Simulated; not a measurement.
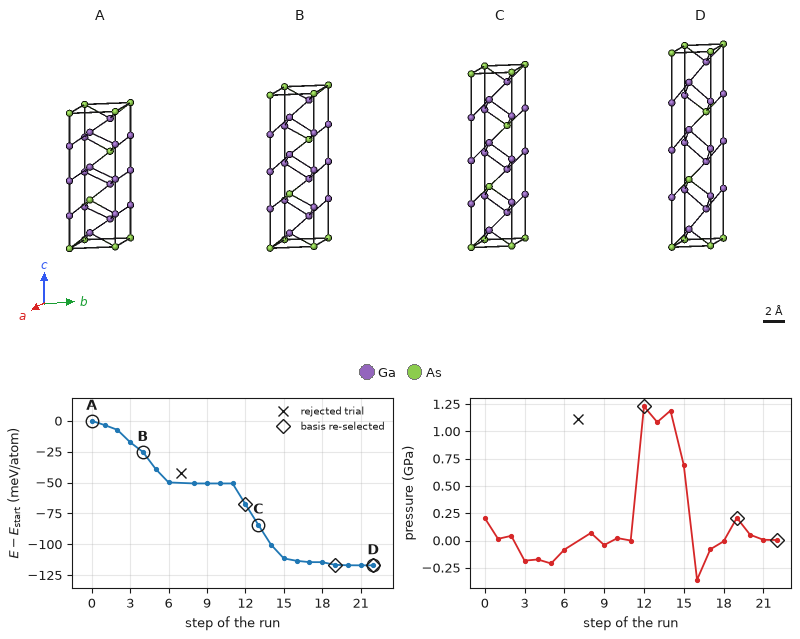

Frames of a relaxation of solid Ga$_{3}$As (a generated structure, set up in R-3m), marked on the history of the run. A ball-and-stick model of the conventional cell (3 times the calculation's cell), seen slightly off an axis. Lengths and directions refer to the drawn axes.

Level of theory: DFT PBE, scalar-relativistic, plane waves, PAW. (plane-wave cutoff 420 eV; k-point mesh 12 × 12 × 12; occupations gaussian; smearing width 0.1 eV; no spin polarisation; cell and atoms relaxed; force threshold 0.01 eV/Å; at most 80 steps)

What happens along the run?

Answer. Over 18 accepted moves (22 points after the start) the energy falls by 117 meV per atom. Largest force component: 0.14 eV/Å at the start, 0.00042 eV/Å at the end. Pressure: 0.21 GPa at the start and 0.00 GPa at the end. The line search rejected the trial step at point 7 of the run, counted from 0. The SCF was repeated 3 times at an unchanged geometry on a basis and grid sized afresh for the cell, which shifted the energy by 16.8 meV per atom at most. The largest moves relative to the cell, 0.27 Å, are those of Ga atoms. As stays in place. The volume changes by +2.5 %, with a = b 4.536 → 3.834 Å (−15.5 %), c 13.404 → 19.240 Å (+43.5 %). Near-neighbour distances that change, for instance: As–Ga 2.887 → 2.660 Å. Bond angles that change, for instance: Ga–Ga–Ga 107.6° → 86.0°, Ga–Ga–Ga 72.4° → 94.0°, Ga–Ga–As 74.3° → 90.8°. The space group stays R-3m (No. 166). Cost: 13 min on 1 thread of Intel(R) Xeon(R) Platinum 8259CL CPU @ 2.50GHz (Skylake/Cascade Lake), with other jobs on the host, peak memory 0.79 GiB. Energy changes below include the shifts from bases selected anew. From step 0 to 4: Ga atoms move most (0.22 Å), volume +3.0 %, energy −25.2 meV per atom. From step 4 to 13: Ga atoms move most (0.09 Å), volume −2.9 %, energy −58.8 meV per atom. From step 13 to 22: Ga atoms move most (0.09 Å), volume +2.5 %, energy −33.0 meV per atom.

```
step  E − E(0), meV/atom  largest force component, eV/Å  pressure, GPa  volume, Å³/atom                      note
   0                0.00                         0.1411           0.21           19.905                          
   1               -3.38                         0.0545           0.02           19.997                          
   2               -7.25                         0.0480           0.04           20.122                          
   3              -17.30                         0.1244          -0.18           20.400                          
   4              -25.24                         0.1819          -0.17           20.493                          
   5              -39.06                         0.1353          -0.21           20.199                          
   6              -49.86                         0.0979          -0.08           19.899                          
   7              -42.48                         0.3563           1.11           19.773                  rejected
   8              -50.69                         0.0023           0.07           19.824                          
   9              -50.70                         0.0018          -0.04           19.868                          
  10              -50.70                         0.0038           0.02           19.862                          
  11              -50.70                         0.0001           0.00           19.863                          
  12              -67.48                         0.0008           1.23           19.863  same geometry, new basis
  13              -84.05                         0.0511           1.08           19.907                          
  14             -100.25                         0.0302           1.19           19.866                          
  15             -111.40                         0.0352           0.69           20.086                          
  16             -113.35                         0.1318          -0.36           20.327                          
  17             -114.43                         0.0031          -0.08           20.332                          
  18             -114.45                         0.0009          -0.01           20.305                          
  19             -116.61                         0.0004           0.21           20.305  same geometry, new basis
  20             -116.97                         0.0011           0.05           20.381                          
  21             -117.01                         0.0004           0.01           20.406                          
  22             -117.03                         0.0004           0.00           20.406  same geometry, new basis
```
